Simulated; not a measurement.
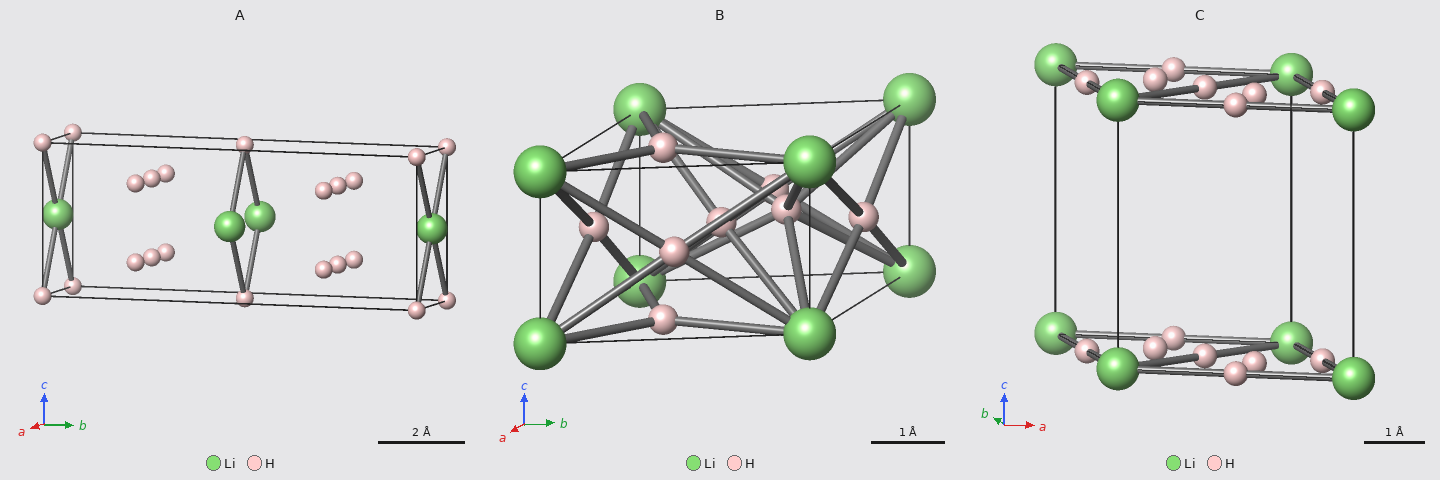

Three structures of LiH5, each relaxed to rest (conventional cells in solid outline, small ones repeated, each panel with its own scale). Method: DFT PBE, scalar-relativistic, plane waves, PAW, without spin polarisation.

**Name the structure in each panel.**

A: 12 atoms a cell on a base-centred orthorhombic lattice, Cmmm; B: 6 atoms a cell on a primitive hexagonal lattice, P-6m2; C: 6 atoms a cell on a primitive hexagonal lattice, P6/mmm.

**Which of these is lowest in energy, and how far above it do the others lie?**

C, then A (+19 meV/atom) and B (+189 meV/atom), energies at zero smearing.

**Collect the results in a table.**

| panel | structure | E − E(lowest) (meV/atom) | volume (Å³/atom) | gap (eV) |
| --- | --- | --- | --- | --- |
| C | P6/mmm | 0 | 11.3 | metal |
| A | Cmmm | 19 | 6.0 | metal |
| B | P-6m2 | 189 | 5.0 | metal |

Some of these may be structure types tried for this composition rather than known phases, and the most stable form need not be among them. Gaps are taken on the k-mesh, the band path or extra points of each run.

Time and hardware: 3 timed runs behind this (PBE cell relaxation; inputs of 6 atoms) took 4.6 s to 4.4 min of wall time each, on one thread of Arm Neoverse V2 or Intel Xeon 6975P-C (Granite Rapids). The hosts were shared, so the times are rough. The program was a development build.
